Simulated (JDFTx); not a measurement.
Run report: Al, geometry relaxation (part 2 of 2)

The same run, continued: Al (Pm-3m, 1 atom in the cell); Kohn-Sham DFT of a periodic cell, SCAN, SG15-PBE-1.2, no spin polarisation (JDFTx 1.7.0 (patched build)); cutoff 1088.45 eV, 5×5×5 k-mesh, fermi-dirac of 0.05 eV. The structure was built on a prototype by a generator; it need not be a known phase.

Geometry of the input (Å; fractional positions):
```
2.7218  0.0000  0.0000
0.0000  2.7218  0.0000
0.0000  0.0000  2.7218
Al 0.0000  0.0000  0.0000
```

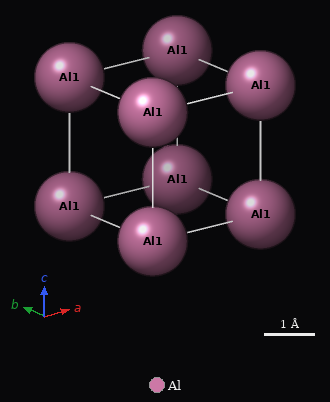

Figure 1. The geometry at step 2 of the log (spheres-only view of the cell of the calculation, seen at an oblique angle; atoms are numbered from 1 in the order of the input).

**The program's output, continued**
```
# Energy components:
   Eewald =      -33.3570701529455320
       EH =       19.1302880577418861
     Eloc =      -61.4960112447921432
      Enl =      -15.1294707805452138
      Exc =       -7.8141553381983782
       KE =       29.4524863800511447
-------------------------------------
     Etot =      -69.2139330786882425
       TS =        0.0002163069170097
-------------------------------------
        F =      -69.2141493856052534

LatticeMinimize: Iter:   1  F: -69.214149385605253  |grad|_K:  5.409e-04  alpha:  7.000e+00  linmin: -1.000e+00

-------- Electronic minimization -----------
Will mix electronic and kinetic density at each iteration.
	FillingsUpdate:  mu: +0.292014371  nElectrons: 11.000000
	FillingsUpdate:  mu: +0.288918359  nElectrons: 11.000000
SCF: Cycle:  0   F: -69.214119705381819   dF: -5.180e-04   |Residual|: 1.199e-01   |deigs|: 4.227e-05
	FillingsUpdate:  mu: +0.288769731  nElectrons: 11.000000
SCF: Cycle:  1   F: -69.214138333499221   dF: -1.863e-05   |Residual|: 5.694e-02   |deigs|: 3.469e-03
	FillingsUpdate:  mu: +0.288851911  nElectrons: 11.000000
SCF: Cycle:  2   F: -69.214146078538548   dF: -7.745e-06   |Residual|: 6.673e-03   |deigs|: 3.017e-03
	FillingsUpdate:  mu: +0.289100679  nElectrons: 11.000000
SCF: Cycle:  3   F: -69.214154057794175   dF: -7.979e-06   |Residual|: 5.923e-03   |deigs|: 5.666e-04
	FillingsUpdate:  mu: +0.289128971  nElectrons: 11.000000
SCF: Cycle:  4   F: -69.214154989154835   dF: -9.314e-07   |Residual|: 3.721e-04   |deigs|: 3.831e-04
	FillingsUpdate:  mu: +0.289130466  nElectrons: 11.000000
SCF: Cycle:  5   F: -69.214155244674586   dF: -2.555e-07   |Residual|: 3.307e-04   |deigs|: 4.924e-05
	FillingsUpdate:  mu: +0.289147393  nElectrons: 11.000000
SCF: Cycle:  6   F: -69.214155302756964   dF: -5.808e-08   |Residual|: 1.044e-04   |deigs|: 2.841e-05
	FillingsUpdate:  mu: +0.289151807  nElectrons: 11.000000
SCF: Cycle:  7   F: -69.214155315966167   dF: -1.321e-08   |Residual|: 3.823e-05   |deigs|: 2.592e-05
	FillingsUpdate:  mu: +0.289155896  nElectrons: 11.000000
SCF: Cycle:  8   F: -69.214155317960348   dF: -1.994e-09   |Residual|: 2.642e-05   |deigs|: 1.357e-05
	FillingsUpdate:  mu: +0.289155433  nElectrons: 11.000000
SCF: Cycle:  9   F: -69.214155318101348   dF: -1.410e-10   |Residual|: 3.263e-06   |deigs|: 3.185e-06
	FillingsUpdate:  mu: +0.289155471  nElectrons: 11.000000
SCF: Cycle: 10   F: -69.214155318134317   dF: -3.297e-11   |Residual|: 4.172e-06   |deigs|: 6.500e-07
SCF: Converged (|Delta E|<1.000000e-09 for 2 iters).

Setting wave functions to eigenvectors of Hamiltonian
# Lattice vectors:
R =
[      5.15809            0            0  ]
[            0      5.15809            0  ]
[            0            0      5.15809  ]
unit cell volume = 137.236

# Strain tensor in Cartesian coordinates:
[   0.00286009            0            0  ]
[            0   0.00286009            0  ]
[            0            0   0.00286009  ]

# Stress tensor in Cartesian coordinates [Eh/a0^3]:
[ -6.61371e-07            0            0  ]
[            0 -6.61371e-07            0  ]
[            0            0 -6.61371e-07  ]

# Ionic positions in lattice coordinates:
ion Al   0.000000000000000   0.000000000000000   0.000000000000000 1

# Forces in Cartesian coordinates:
force Al   0.000000000000000   0.000000000000000   0.000000000000000 1

# Energy components:
   Eewald =      -33.2790718183981511
       EH =       19.1750739008819799
     Eloc =      -61.6162252496608431
      Enl =      -15.1279034746982024
      Exc =       -7.8124579205468825
       KE =       29.4466453050965420
-------------------------------------
     Etot =      -69.2139392573255492
       TS =        0.0002160608087686
-------------------------------------
        F =      -69.2141553181343170

LatticeMinimize: Iter:   2  F: -69.214155318134317  |grad|_K:  3.056e-05  alpha:  1.000e+00  linmin: -1.000e+00

-------- Electronic minimization -----------
Will mix electronic and kinetic density at each iteration.
	FillingsUpdate:  mu: +0.289155471  nElectrons: 11.000000
	FillingsUpdate:  mu: +0.288983537  nElectrons: 11.000000
SCF: Cycle:  0   F: -69.214155152886931   dF: -1.536e-06   |Residual|: 6.565e-03   |deigs|: 1.266e-07
	FillingsUpdate:  mu: +0.288974688  nElectrons: 11.000000
SCF: Cycle:  1   F: -69.214155278051066   dF: -1.252e-07   |Residual|: 3.186e-03   |deigs|: 1.980e-04
	FillingsUpdate:  mu: +0.288979371  nElectrons: 11.000000
SCF: Cycle:  2   F: -69.214155309007140   dF: -3.096e-08   |Residual|: 3.340e-04   |deigs|: 1.679e-04
	FillingsUpdate:  mu: +0.288982922  nElectrons: 11.000000
SCF: Cycle:  3   F: -69.214155322564892   dF: -1.356e-08   |Residual|: 2.426e-04   |deigs|: 8.556e-06
	FillingsUpdate:  mu: +0.288995753  nElectrons: 11.000000
SCF: Cycle:  4   F: -69.214155337643746   dF: -1.508e-08   |Residual|: 7.366e-05   |deigs|: 1.360e-05
	FillingsUpdate:  mu: +0.288995794  nElectrons: 11.000000
SCF: Cycle:  5   F: -69.214155337898049   dF: -2.543e-10   |Residual|: 4.475e-05   |deigs|: 1.001e-06
	FillingsUpdate:  mu: +0.288995954  nElectrons: 11.000000
SCF: Cycle:  6   F: -69.214155338415225   dF: -5.172e-10   |Residual|: 7.870e-06   |deigs|: 2.158e-06
SCF: Converged (|Delta E|<1.000000e-09 for 2 iters).

Setting wave functions to eigenvectors of Hamiltonian
# Lattice vectors:
R =
[      5.15876            0            0  ]
[            0      5.15876            0  ]
[            0            0      5.15876  ]
unit cell volume = 137.289

# Strain tensor in Cartesian coordinates:
[   0.00299089            0            0  ]
[            0   0.00299089            0  ]
[            0            0   0.00299089  ]

# Stress tensor in Cartesian coordinates [Eh/a0^3]:
[ -1.61588e-07            0            0  ]
[            0 -1.61588e-07            0  ]
[            0            0 -1.61588e-07  ]

# Ionic positions in lattice coordinates:
ion Al   0.000000000000000   0.000000000000000   0.000000000000000 1

# Forces in Cartesian coordinates:
force Al   0.000000000000000   0.000000000000000  -0.000000000000000 1

# Energy components:
   Eewald =      -33.2747317534971572
       EH =       19.1775701196429047
     Eloc =      -61.6229185993025794
      Enl =      -15.1278183300652458
      Exc =       -7.8123640486423511
       KE =       29.4463233219946154
-------------------------------------
     Etot =      -69.2139392898698276
       TS =        0.0002160485454026
-------------------------------------
        F =      -69.2141553384152246

LatticeMinimize: Iter:   3  F: -69.214155338415225  |grad|_K:  7.471e-06  alpha:  1.000e+00  linmin: -1.000e+00

-------- Electronic minimization -----------
Will mix electronic and kinetic density at each iteration.
	FillingsUpdate:  mu: +0.288995954  nElectrons: 11.000000
	FillingsUpdate:  mu: +0.288947413  nElectrons: 11.000000
SCF: Cycle:  0   F: -69.214155322568445   dF: -1.257e-07   |Residual|: 1.799e-03   |deigs|: 1.875e-08
	FillingsUpdate:  mu: +0.288944721  nElectrons: 11.000000
SCF: Cycle:  1   F: -69.214155333773462   dF: -1.121e-08   |Residual|: 9.132e-04   |deigs|: 5.473e-05
	FillingsUpdate:  mu: +0.288946269  nElectrons: 11.000000
[... 2 further cycles ...]
SCF: Cycle:  4   F: -69.214155338204122   dF: -9.534e-10   |Residual|: 1.802e-05   |deigs|: 3.727e-06
	FillingsUpdate:  mu: +0.288950972  nElectrons: 11.000000
SCF: Cycle:  5   F: -69.214155338265215   dF: -6.109e-11   |Residual|: 3.660e-06   |deigs|: 9.519e-07
SCF: Converged (|Delta E|<1.000000e-09 for 2 iters).

Setting wave functions to eigenvectors of Hamiltonian
LatticeMinimize: 	Wolfe criterion not satisfied: alpha: 1  (E-E0)/|gdotd0|: 0.0603204  gdotd/gdotd0: -0.252278 (taking cubic step)

-------- Electronic minimization -----------
Will mix electronic and kinetic density at each iteration.
	FillingsUpdate:  mu: +0.288950972  nElectrons: 11.000000
	FillingsUpdate:  mu: +0.288983926  nElectrons: 11.000000
SCF: Cycle:  0   F: -69.214155331591755   dF: -5.562e-08   |Residual|: 1.175e-03   |deigs|: 5.447e-09
	FillingsUpdate:  mu: +0.288985757  nElectrons: 11.000000
SCF: Cycle:  1   F: -69.214155336838971   dF: -5.247e-09   |Residual|: 6.071e-04   |deigs|: 3.634e-05
	FillingsUpdate:  mu: +0.288984821  nElectrons: 11.000000
SCF: Cycle:  2   F: -69.214155337651064   dF: -8.121e-10   |Residual|: 5.311e-05   |deigs|: 3.419e-05
	FillingsUpdate:  mu: +0.288983851  nElectrons: 11.000000
SCF: Cycle:  3   F: -69.214155338300912   dF: -6.498e-10   |Residual|: 3.089e-05   |deigs|: 2.249e-06
SCF: Converged (|Delta E|<1.000000e-09 for 2 iters).

Setting wave functions to eigenvectors of Hamiltonian
LatticeMinimize: 	Wolfe criterion not satisfied: alpha: 0.335065  (E-E0)/|gdotd0|: 0.045966  gdotd/gdotd0: 0.400557 (taking cubic step)

-------- Electronic minimization -----------
Will mix electronic and kinetic density at each iteration.
	FillingsUpdate:  mu: +0.288983851  nElectrons: 11.000000
	FillingsUpdate:  mu: +0.288994226  nElectrons: 11.000000
SCF: Cycle:  0   F: -69.214155337133732   dF: -8.600e-09   |Residual|: 4.571e-04   |deigs|: 1.675e-09
	FillingsUpdate:  mu: +0.288994909  nElectrons: 11.000000
SCF: Cycle:  1   F: -69.214155338316189   dF: -1.182e-09   |Residual|: 2.382e-04   |deigs|: 1.415e-05
	FillingsUpdate:  mu: +0.288994769  nElectrons: 11.000000
SCF: Cycle:  2   F: -69.214155338320026   dF: -3.837e-12   |Residual|: 2.276e-05   |deigs|: 1.378e-05
	FillingsUpdate:  mu: +0.288994304  nElectrons: 11.000000
SCF: Cycle:  3   F: -69.214155338485085   dF: -1.651e-10   |Residual|: 1.156e-05   |deigs|: 1.446e-06
SCF: Converged (|Delta E|<1.000000e-09 for 2 iters).

Setting wave functions to eigenvectors of Hamiltonian
# Lattice vectors:
R =
[      5.15878            0            0  ]
[            0      5.15878            0  ]
[            0            0      5.15878  ]
unit cell volume = 137.291

# Strain tensor in Cartesian coordinates:
[   0.00299368            0            0  ]
[            0   0.00299368            0  ]
[            0            0   0.00299368  ]

# Stress tensor in Cartesian coordinates [Eh/a0^3]:
[ -5.15176e-08            0            0  ]
[            0 -5.15176e-08            0  ]
[            0            0 -5.15176e-08  ]

# Ionic positions in lattice coordinates:
ion Al   0.000000000000000   0.000000000000000   0.000000000000000 1

# Forces in Cartesian coordinates:
force Al  -0.000000000000000  -0.000000000000000   0.000000000000000 1

# Energy components:
   Eewald =      -33.2746394157612784
       EH =       19.1776196851114875
     Eloc =      -61.6230575292681237
      Enl =      -15.1278143676586101
      Exc =       -7.8123615204910895
       KE =       29.4463138558829449
-------------------------------------
     Etot =      -69.2139392921846763
       TS =        0.0002160463004060
-------------------------------------
        F =      -69.2141553384850852

LatticeMinimize: Iter:   4  F: -69.214155338485085  |grad|_K:  2.382e-06  alpha:  7.429e-02  linmin: -1.000e+00
LatticeMinimize: Converged (|Delta F|<1.000000e-06 for 2 iters).

Dumping 'run.eigStats' ...
	eMin: -3.631013 at state 0 ( [ +0.000000 +0.000000 +0.000000 ] spin 0 )
	HOMO: +0.287352 at state 5 ( [ +0.000000 +0.400000 +0.400000 ] spin 0 )
	mu  : +0.288994
	LUMO: +0.314261 at state 8 ( [ +0.200000 +0.400000 +0.400000 ] spin 0 )
	eMax: +1.015428 at state 1 ( [ +0.000000 +0.000000 +0.200000 ] spin 0 )
	HOMO-LUMO gap: +0.026909
	Optical gap  : +0.053588 at state 5 ( [ +0.000000 +0.400000 +0.400000 ] spin 0 )
Done!
```

**Trajectory as extended XYZ (Å, eV, eV/Å), 5 frames, from step=0 to step=4**
```
1
Lattice="2.7218 0.0000 0.0000 0.0000 2.7218 0.0000 0.0000 0.0000 2.7218" Properties=species:S:1:pos:R:3:forces:R:3 step=0 energy=-1883.41288
Al    0.0000    0.0000    0.0000    0.0000   0.0000   0.0000
1
Lattice="2.7232 0.0000 0.0000 0.0000 2.7232 0.0000 0.0000 0.0000 2.7232" Properties=species:S:1:pos:R:3:forces:R:3 step=1 energy=-1883.41295
Al    0.0000    0.0000    0.0000    0.0000   0.0000   0.0000
1
Lattice="2.7295 0.0000 0.0000 0.0000 2.7295 0.0000 0.0000 0.0000 2.7295" Properties=species:S:1:pos:R:3:forces:R:3 step=2 energy=-1883.41311
Al    0.0000    0.0000    0.0000    0.0000   0.0000   0.0000
1
Lattice="2.7299 0.0000 0.0000 0.0000 2.7299 0.0000 0.0000 0.0000 2.7299" Properties=species:S:1:pos:R:3:forces:R:3 step=3 energy=-1883.41311
Al    0.0000    0.0000    0.0000    0.0000   0.0000   0.0000
1
Lattice="2.7299 0.0000 0.0000 0.0000 2.7299 0.0000 0.0000 0.0000 2.7299" Properties=species:S:1:pos:R:3:forces:R:3 step=4 energy=-1883.41311
Al    0.0000    0.0000    0.0000    0.0000   0.0000   0.0000
```

Run time: the SCAN cell relaxation behind this took 53 s of wall time on one thread of Arm Neoverse V2. Command: `jdftx -c 1 -i Al.in -o Al.out`. The host was shared with other jobs, which can slow a run.
